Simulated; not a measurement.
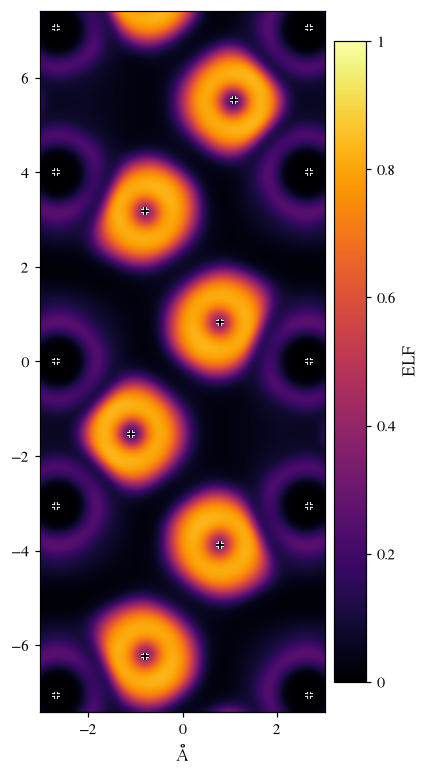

The ELF on a plane through atoms (crosses mark nuclei in the plane).

All numbers below come from DFT, r2SCAN, plane waves, PAW.

Candidates:
A. In$_{2}$O$_{3}$, a = 5.34 Å, b = 5.34 Å, c = 14.13 Å, α = 90.00°, β = 90.00°, γ = 120.00°. Space group R-3c; started from the corundum prototype, which need not be the ambient phase; changed on purpose from its base cell (hydrostatic strain -3.0%); computed pressure about 20 GPa in this cell.
B. Al$_{2}$O$_{3}$, a = 4.90 Å, b = 4.90 Å, c = 13.38 Å, α = 90.00°, β = 90.00°, γ = 120.00°. Space group R-3c; started from the corundum prototype, which need not be the ambient phase; changed on purpose from its base cell (hydrostatic strain +3.0%); computed pressure about −19 GPa in this cell.

**Which candidate gave the map?**

Candidate A: In$_{2}$O$_{3}$ on the (100) plane of the conventional cell, which holds In and O. In–O (2.06 Å): the ELF peaks at about 0.80 in the valence shell of O, 0.6 Å from its nucleus, and is about 0.15 at the midpoint; no shared electron pair shows on this line. In–O (2.20 Å): the ELF peaks at about 0.85 in the valence shell of O, 0.6 Å from its nucleus, and is about 0.15 at the midpoint: no localised pair shows between them.

Time and hardware: of two timed runs behind this (r2SCAN single point; inputs of 10 atoms), the shorter needed 6 s of wall time and the longer 11 s, on 2 threads of AMD EPYC 7R13 (Zen 3). Launch command of the longer: `dft run input.yaml --threads 2 --pin off --max-ram 29491MiB --backend cpu --events-out ev --progress --plain --runs-dir out`. The hosts were shared with other jobs. The program was a development build.
